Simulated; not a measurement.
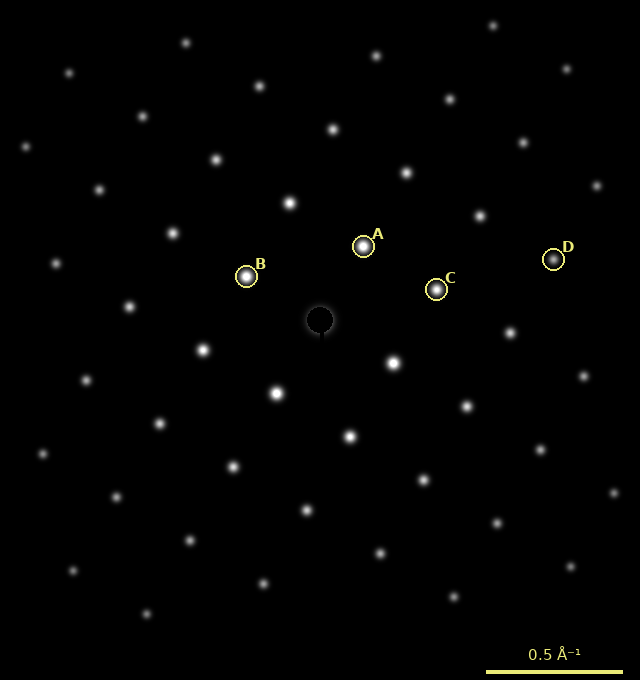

The pattern is a kinematic simulation for 200 kV electrons (no multiple scattering; isotropic B = 0.3 Å²). The zone axis points towards the electron source and the pattern is seen from the source side.

Crystal: Sn, space group Pm-3m (No. 221), a = 3.17 Å. Structure: coordinates from a relaxation with DFT, BLYP, plane waves (420 eV) with PAW, scalar-relativistic; the starting structure was generated, so it need not be a known form of this composition.

Spot A is indexed -1 0 0 and spot B 0 -1 0.

> Give hkl for C, D.

C = A − B = -1 1 0 (d = 2.244 Å). D = 2A − 2B = -2 2 0 (d = 1.122 Å).

> Give [uvw].

The cross product of A and B is parallel to [001]; every spot obeys hu + kv + lw = 0.

Cost: the BLYP relaxation behind this needed 2.8 s of wall time on 2 threads (processor not recorded). The program was a development build.
